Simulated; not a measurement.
System: C.

Computed with an electronic-structure code: a formula put on the sites of a structure type, uncorrected energy per atom over the elements' standard states (H N O F Cl as gases), plane-wave PAW DFT, cell and atoms relaxed at 0 K and 0 GPa, spin start parallel or as listed, metals to 4 meV/atom. Level: PBE, no spin polarisation.

- wave cutoff: 420 eV

The names give the starting types; a cell can relax into another structure.

What does the calculation give for the energy above the element's standard state of each starting structure type? The cases: N type; K type; O type; F type; trigonal selenium type.

The lowest is F type; the next, O type, is 0.160 eV/atom higher. In rising order: F type (0.001), O type (0.161), trigonal selenium type (0.970), K type (2.609), N type (2.806), in eV/atom. The volume per atom, in Å³, is 5.76 for N type, 11.86 for K type, 5.71 for O type, 11.08 for F type and 21.22 for trigonal selenium type. The final space group number is 212 for N type, 65 for K type, 194 for O type, 166 for F type and 191 for trigonal selenium type.

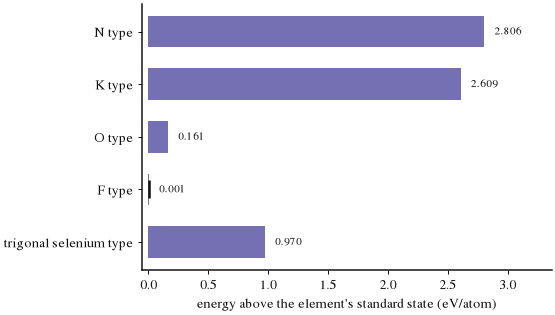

Note: a crossing between the sampled k points may be missed; weakly bound, no dispersion correction.

Time and hardware: 5 timed runs behind this (PBE cell relaxation) took 3.8 s to 3.2 min of wall time each (median 12 s), on one thread (processor not recorded). The program was a development build.
